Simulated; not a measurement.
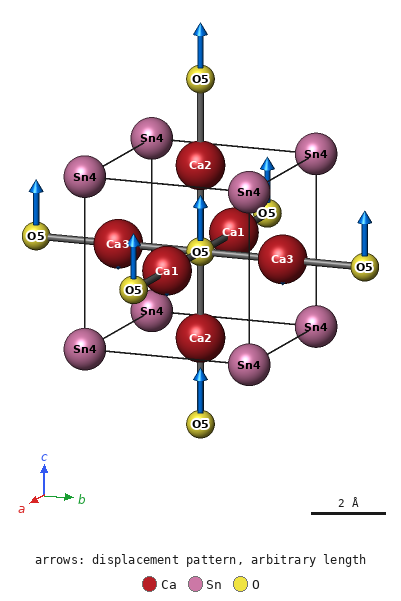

One vibrational mode of a crystal of Ca3SnO (a generated structure) at the zone centre. The blue arrows give the relative displacements of the atoms. Style: ball-and-stick. Shown: the cell of the calculation, slightly off an axis.

Computed with DFT PBE, scalar-relativistic, plane waves, PAW.

The input:
```yaml
crystal:
  lattice:
    - [4.8436936186, 0.0, 0.0]
    - [0.0, 4.8436936186, 0.0]
    - [0.0, 0.0, 4.8436936186]
  atoms:
    - { symbol: Ca, position: [0.0, 0.5, 0.5] }
    - { symbol: Ca, position: [0.5, 0.5, 0.0] }
    - { symbol: Ca, position: [0.5, 0.0, 0.5] }
    - { symbol: Sn, position: [0.0, 0.0, 0.0] }
    - { symbol: O, position: [0.5, 0.5, 0.5] }
basis:
  ecutwfc: 420
kpoints:
  mp_grid: { grid: [8, 8, 8] }
hamiltonian:
  xc: pbe
scf:
  occupations: { method: fermi_dirac, width: 0.15 }
output:
  eigenvalues: true
phonons:
  method: dfpt
  eigenvectors: true
  qmesh: [2, 2, 2]
  temperatures: { t_max: 1000, t_step: 100 }
  qpath:
    path:
      - [[0.0, 0.0, 0.0], [0.0, 0.5, 0.0], [0.5, 0.5, 0.0], [0.0, 0.0, 0.0], [0.5, 0.5, 0.5], [0.0, 0.5, 0.0]]
      - [[0.5, 0.5, 0.5], [0.5, 0.5, 0.0]]
    npoints: 8
```

Command:
```bash
dft run input.yaml --threads 1 --pin off --max-ram 2560MiB --backend cpu --events-out ev --progress --plain --runs-dir out
```

The frequencies depend somewhat on the k-mesh and the smearing.

Describe the mode and give its frequency.

Answer. This is the T₁u mode (triply degenerate; one member of the set is drawn) at 34.4 meV, the highest optical level, infrared-active by symmetry. The Sn atoms hardly move; it stretches short Ca–O bonds (2.42 Å); the kinetic energy is shared as O 90 %, Ca 10 %. In this calculation the crystal has no gap, so free carriers would screen its infrared response.

The PBE phonon run behind this needed 17 min on one thread of Arm Neoverse V2, with a peak memory of 1.5 GiB. The host was shared with other jobs. The program was a development build.
